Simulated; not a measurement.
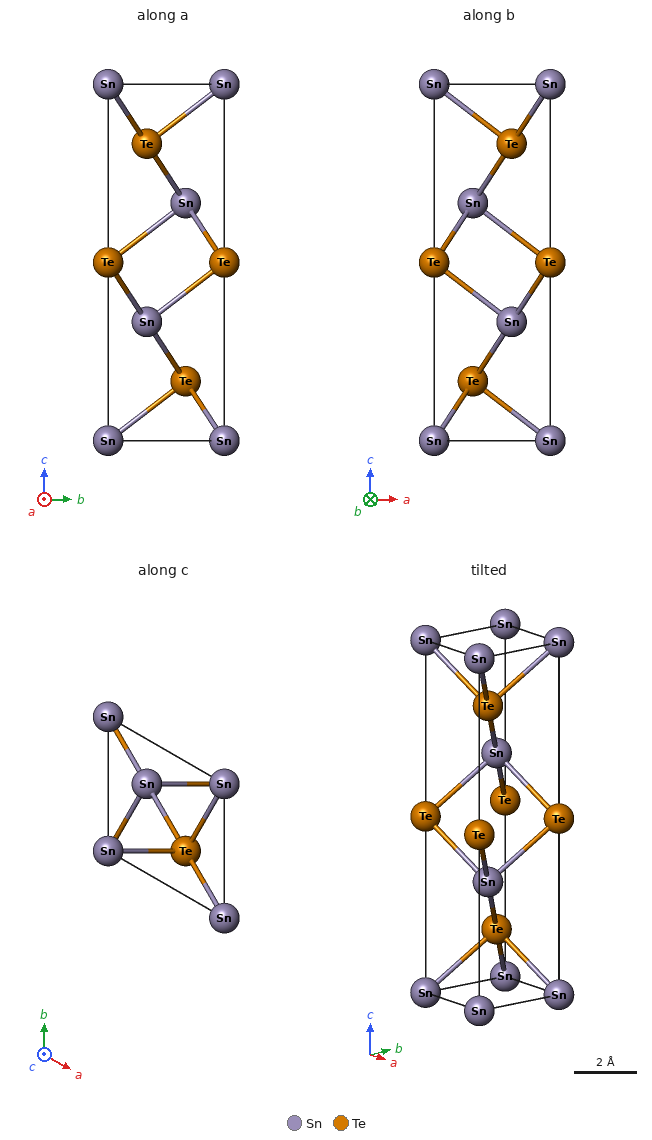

Structure drawing (ball-and-stick), viewed along the a axis, along the b axis, along the c axis and slightly off an axis. The conventional unit cell is outlined; an atom on or near a face, edge or corner is repeated at each equivalent position.

Lattice parameters: a = 4.330 Å, b = 4.330 Å, c = 11.497 Å, α = 90.00°, β = 90.00°, γ = 120.00°.

Turn the picture into a table of Wyckoff sites.

Space group R-3m:H (No. 166).
```json
{"atom": "Sn", "site": "3a", "x": "0.0000", "y": "0.0000", "z": "0.0000"}
{"atom": "Te", "site": "3b", "x": "0.3333", "y": "0.6667", "z": "0.1667"}
```

The structure comes from a structure type filled with these elements by a generator (whether the compound takes this form wasn't checked). The cell was then strained or its atoms displaced on purpose. A calculation with the program used it as input.

The r2SCAN single point behind this (2 atoms in its input) took 4.5 s (wall time) on 2 threads of AMD EPYC 7R13 (Zen 3), with a peak memory of 0.75 GiB. The host was shared, so the time is rough. The program was a development build.
